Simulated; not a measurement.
Eu

Input

```
crystal:
  lattice:
    - [0.0, 2.5916486196, 2.5916486196]
    - [2.5916486196, 0.0, 2.5916486196]
    - [2.5916486196, 2.5916486196, 0.0]
  atoms:
    - { symbol: Eu, position: [0.0, 0.0, 0.0], spin: 7.1 }
hamiltonian:
  xc: lda
  pseudopotentials:
    kind: paw
    paw:
      Eu: "pseudopotentials/Eu.paw"
basis:
  ecutwfc: 420
  fft_grid_basis: typed
kpoints:
  mp_grid: { grid: [14, 14, 14], shift: [0, 0, 0] }
magnetization:
  spin_polarized: true
scf:
  occupations: { method: fermi_dirac, width: 0.05 }
output:
  write_density: true
  write_potential: true
  elf: true
  volumetric_format: npy
```

Launched as:

```sh
dft run input.yaml --threads 4 --pin off --max-ram 8192MiB --backend cpu --events-out ev --progress --plain --runs-dir out
```

Below, planes, directions and counts refer to the conventional cell (a = 5.18 Å, b = 5.18 Å, c = 5.18 Å, α = 90.00°, β = 90.00°, γ = 90.00°).

Space group Fm-3m; set up as Eu, fcc; a generated structure, not necessarily the stable one; no Hubbard U on the f states and no spin–orbit coupling; spin-polarised.

Theory: DFT, LDA (PW92), plane waves (420 eV) with PAW, scalar-relativistic.

Core electrons are frozen (PAW), and the valence fields are smoothed inside the atomic spheres.

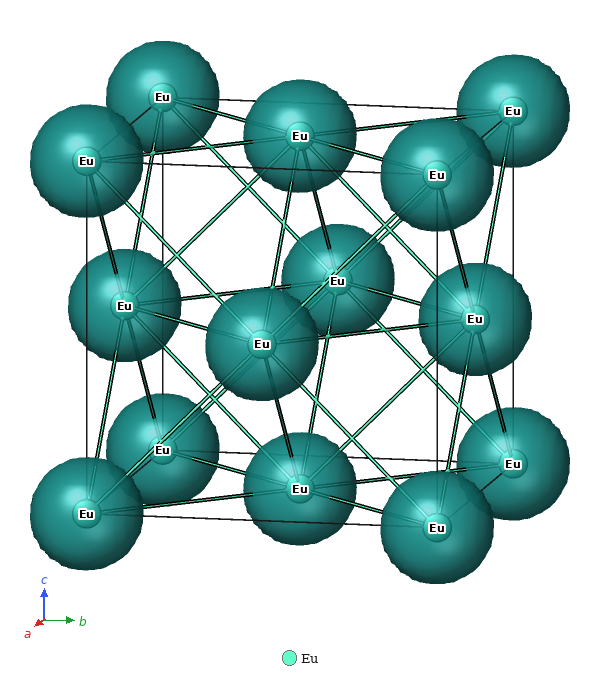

Figure 1. Isosurfaces of the spin density (up minus down) at +0.4 (teal) and −0.4 e/Å³ (pink), seen slightly off an axis. Sticks mark near contacts.

**Describe the spin distribution.**

The largest spin moments sit on Eu: +7.1 μB (×4) in one cell of 4 atoms: parallel main moments, as the calculation's own cell holds one site of this kind. The cell of the calculation (1 atoms) carries 7.4 μB of net spin moment. Only one sign reaches the isovalue.

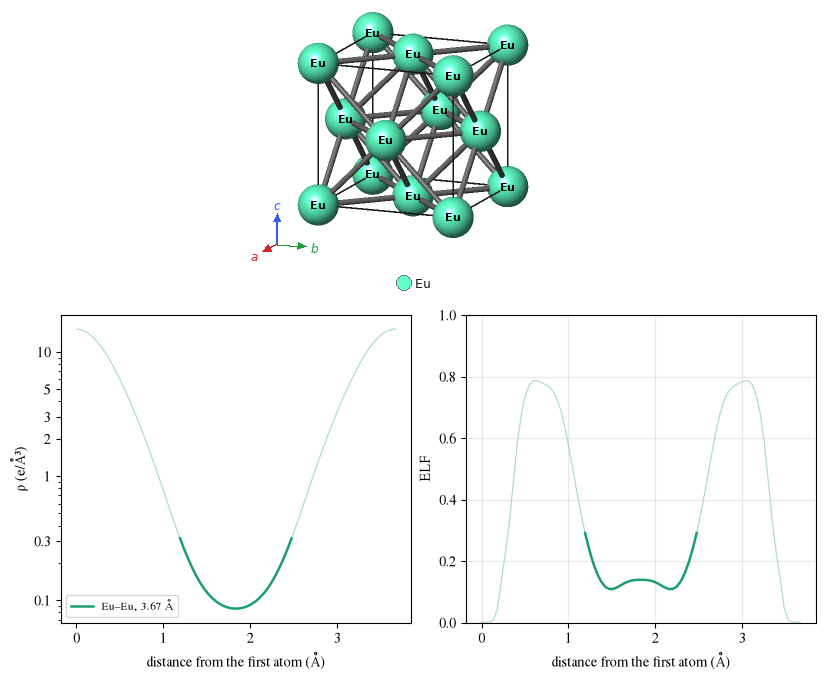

Figure 2. Valence electron density and ELF along straight lines between neighbouring atoms. Thin, pale parts lie inside the atomic spheres. The structure is drawn too.

**What can be read from the curves?**

Eu–Eu (3.67 Å): ρ at the midpoint is about 0.09 e/Å³; the ELF is about 0.15 at the midpoint (no shared electron pair shows on this line).

**Does the calculation make it a metal, or give it a gap?**

It is metallic or semimetallic at this level of theory: no gap opens.

Time and hardware: the run behind this took 19 s (wall time) on 4 threads of Intel Xeon at 2.5 GHz (Skylake/Cascade Lake), with a peak memory of 0.43 GiB. The host was shared with other jobs. The program was a development build.
